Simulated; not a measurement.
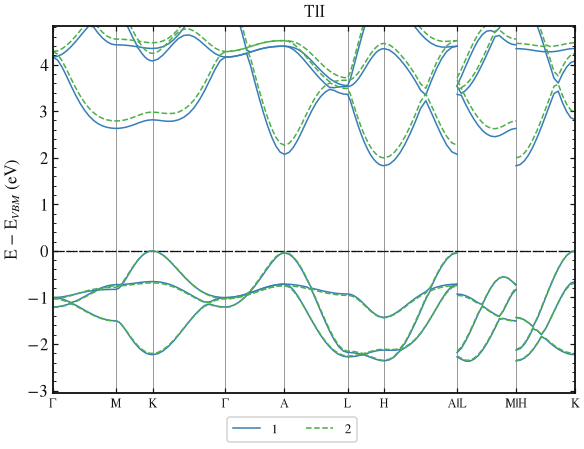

Band structures of TlI, space group P-6m2 (No. 187), 2 atoms in the cell, by two methods on the same cell. Each is counted from its own valence-band top.

### Which curve is which? The methods: LDA, PBE.

1 is LDA; 2 is PBE. LDA gives a gap of 1.83 eV along the path and PBE gives a gap of 2.00 eV along the path.

Settings. LDA: DFT LDA, scalar-relativistic, plane waves, PAW, no spin polarisation, 6×6×6 k mesh, 420 eV cutoff. PBE: DFT PBE, scalar-relativistic, plane waves, PAW, no spin polarisation, 6×6×6 k mesh, 420 eV cutoff.

The structure is an invented one, so it need not be a known or stable phase. Spin-orbit coupling is left out, which matters for Tl and I.

Wall times with 2 atoms in the input: LDA single point, 25 s; PBE single point, 25 s. They ran on one thread of Arm Neoverse V2. This isn't a like-for-like benchmark. The hosts were shared with other jobs. The program was a development build.
